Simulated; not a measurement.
System: RbBr, space group P6_3/mmc (No. 194) (cell built by us, not taken from a database).

The given structure:
```xyz
4
Lattice="4.7168 0.0000 0.0000 -2.3584 4.0849 0.0000 0.0000 0.0000 8.3306" Properties=species:S:1:pos:R:3 pbc="T T T"
Rb    0.0000    0.0000    0.0000
Rb    0.0000    0.0000    4.1653
Br    0.0000    2.7233    2.0827
Br    2.3584    1.3616    6.2480
```

Computed with an electronic-structure code: Born effective charges by linear response at the zone centre, in units of the proton charge, Cartesian axes of the given cell; DFT, PBEsol, plane waves, PAW. Level: PBEsol, no spin polarisation.

| setting | value |
| --- | --- |
| periodic directions | 3 |
| potentials | PAW |
| wave cutoff | 420 eV |
| k mesh | 6×6×4 |

Describe the result: the mean Born effective charge of each atom. The cases: Rb 1; Rb 2; Br 1; Br 2.

All are equal in size, 1.16 e, and the charges add up to 0.00 e. The diagonal components of each atom differ by at most 0.08 e.

```tsv
atom	mean Born effective charge (e)	Born charge xx (e)	Born charge zz (e)
Rb 1	1.16	1.136	1.212
Rb 2	1.16	1.136	1.212
Br 1	-1.16	-1.136	-1.212
Br 2	-1.16	-1.136	-1.212
```

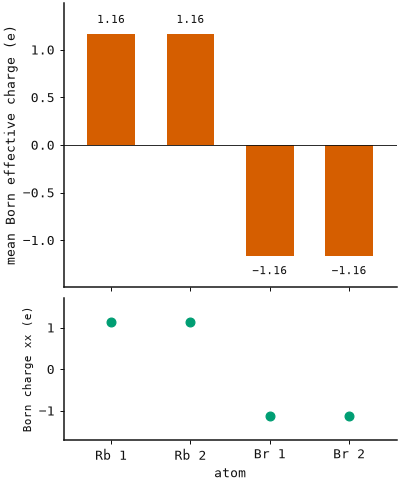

Time and hardware: the PBEsol phonon run behind this needed 68 s of wall time on 2 threads of Arm Neoverse V2, with a peak memory of 0.95 GiB. Launch command: `dft run input.yaml --threads 2 --pin off --max-ram 2211MiB --backend cpu --events-out ev --progress --plain --runs-dir out`. The host was shared, and the program was a development build.
